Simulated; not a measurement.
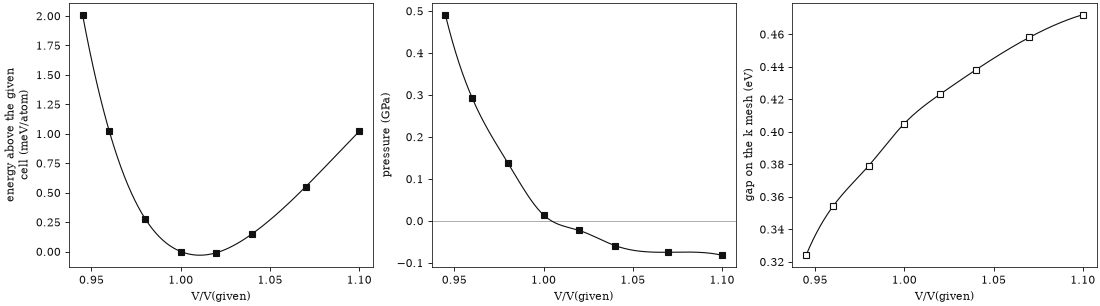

Plotted: energy above the given cell, pressure and gap on the k mesh against V/V(given) for ZrSe₂, space group P-3m1 (No. 164) (cell built by us, not taken from a database).

Starting cell:
```yaml
crystal:
  lattice:
    - [3.79887, 0.00000, 0.00000]
    - [-1.89944, 3.28992, 0.00000]
    - [0.00000, 0.00000, 6.82145]
  atoms:
    - { symbol: Zr, position: [0.00000, 0.00000, 0.00000] }
    - { symbol: Se, position: [0.33333, 0.66667, 0.23203] }
    - { symbol: Se, position: [0.66667, 0.33333, 0.76797] }
```

How it was computed, with an electronic-structure code: plane-wave density functional theory, PAW datasets, Gaussian smearing 0.05 eV: equation of state, the given cell scaled in volume with shape and atoms relaxed at each volume (as far as symmetry leaves them free). Level: PBE, no spin polarisation.

```
     setting     value
     PAW set    soft_2
 wave cutoff    420 eV
      k mesh   10×10×6
symmetry use  detected
```

V(given) is 28.42 Å³/atom.

Question: Where is the energy above the given cell lowest, and are there other minima?

Answer: The lowest computed point is at V/V(given) 1.020 (−0.01 meV/atom), in a single well.

Question: What does the pressure do across the range?

Answer: It falls from 0.491 GPa at V/V(given) 0.945 to −0.082 GPa at 1.100, and changes sign near 1.008.

Keep in mind: no dispersion term, layers or molecules are underbound; no fit given, since scatter or the place of the minimum failed its tests.

Wall-clock times with 3 atoms in the input, where recorded: PBE fixed-volume relaxation (7 runs), 20 to 31 s each; PBE single point, 37 s. They ran on 2 threads of Arm Neoverse V1. Launch command: `dft run input.yaml --threads 2 --pin off --max-ram 2662MiB --backend cpu --events-out ev --progress --plain --runs-dir out`. Each time covers all that its run computed. The hosts were shared with other jobs. The program was a development build.
